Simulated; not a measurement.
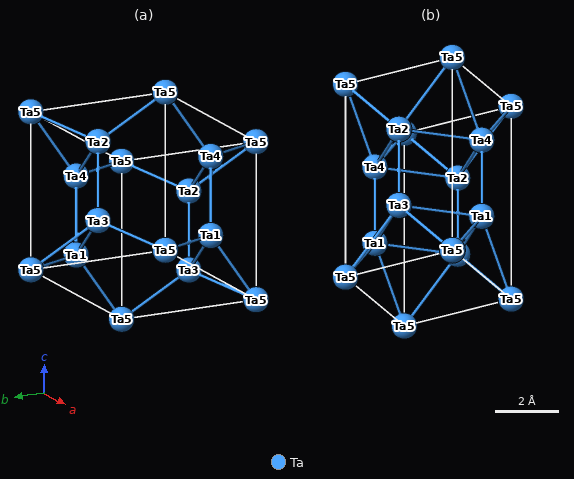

The structure of solid Ta (built on the K_65 type) (coarse preliminary run) before (left) and after (right) a relaxation, at one scale.

Style: ball-and-stick. Shown: the cell of the calculation, from a free direction.

Case: K type (Cmmm, No. 65).

The calculation used an electronic-structure code, DFT PBE, scalar-relativistic, plane waves, PAW. (plane-wave cutoff 420 eV; k-point mesh 4 × 4 × 4; occupations gaussian; smearing width 0.1 eV; no spin polarisation; cell and atoms relaxed; force threshold 0.04 eV/Å; at most 70 steps)

Question: Describe what moved and what it gained.

Answer: The largest moves relative to the cell, 0.36 Å, are those of Ta1, Ta2, Ta3 and Ta4. Ta1 goes along +c. Cell: a = b 4.519 → 3.904 Å (−13.6 %), c 5.687 → 6.940 Å (+22.0 %), γ 112.4° → 90.0°. Volume −1.5 %. Near-neighbour distances that change, for instance: Ta1–Ta4 2.843 → 4.198 Å, Ta1–Ta3 3.754 → 2.761 Å, Ta1–Ta3 (another image) 2.515 → 2.761 Å, Ta1–Ta5 2.670 → 2.866 Å. New near contacts form: Ta1–Ta3 (3.75 → 2.76 Å), Ta2–Ta4 (3.75 → 2.76 Å). Bond angles that change, for instance: Ta5–Ta1–Ta5 115.6° → 85.8°, Ta4–Ta1–Ta5 122.2° → 137.1°. The space group (tolerance 0.01 Å) goes from Cmmm (No. 65) to P4/mmm (No. 123). Over 11 accepted moves (14 points after the start) the energy falls by 595 meV per atom. The largest force component goes from 1.3 to 0.00045 eV/Å. Pressure: 14.18 GPa at the start and 0.00 GPa at the end. The line search rejected the trial step at point 8 of the run, counted from 0. At 2 points the geometry stayed and the basis and grid were re-selected for the new cell (energy shift of 3.5 meV per atom at most each time).

Cost: the PBE cell relaxation behind this (5 atoms in its input) took 2.6 min of wall time on one thread (processor not recorded). The program was a development build.
